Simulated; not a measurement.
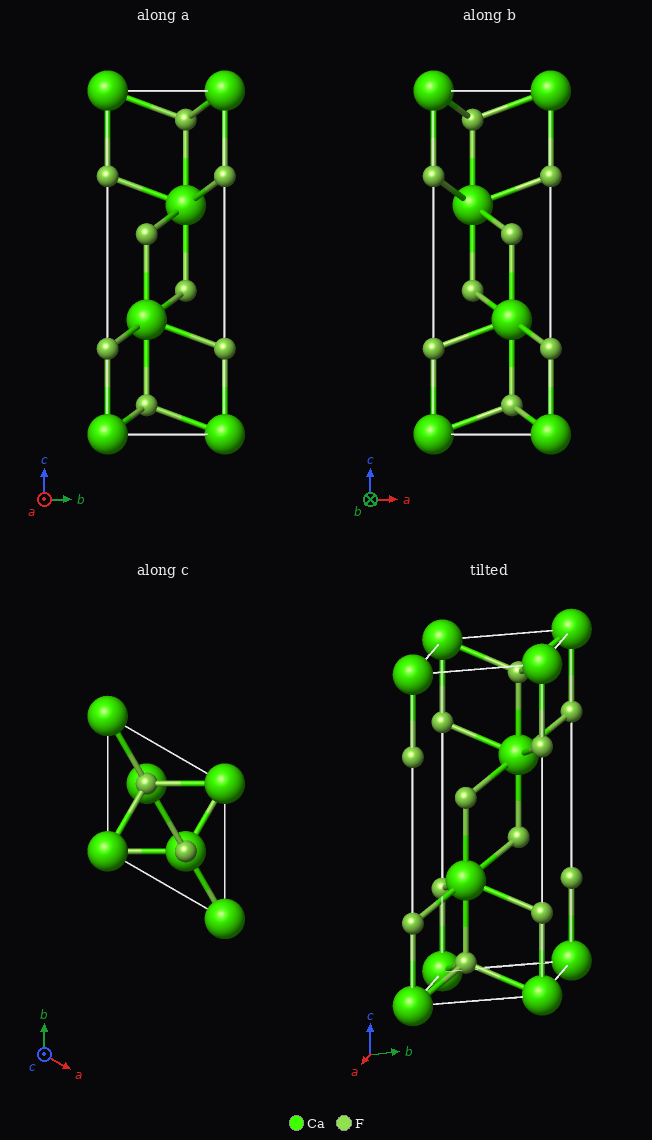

The crystal in a ball-and-stick representation, seen along the a axis, along the b axis, along the c axis and slightly off an axis. The frame is the conventional unit cell; atoms at its boundary are shown with their periodic copies.

Lattice parameters: a = 3.846 Å, b = 3.846 Å, c = 9.768 Å, α = 90.00°, β = 90.00°, γ = 120.00°.

Question: From the views, write a table of Wyckoff sites, with free fractional coordinates to two decimals.

Answer: Space group R-3m:H (No. 166).
```
atom  site     x     y     z
  Ca    3a  0.00  0.00  0.00
   F    6c  0.00  0.00  0.25
```

It goes back to a structure type filled with these elements by a generator (whether the compound takes this form wasn't checked). The cell was then strained or its atoms displaced on purpose. The program was used for an electronic-structure calculation on it.

Run time: the PBE single point behind this (3 atoms in its input) needed 0.96 s on 4 threads of Arm Neoverse V2. The host was shared, and the program was a development build.
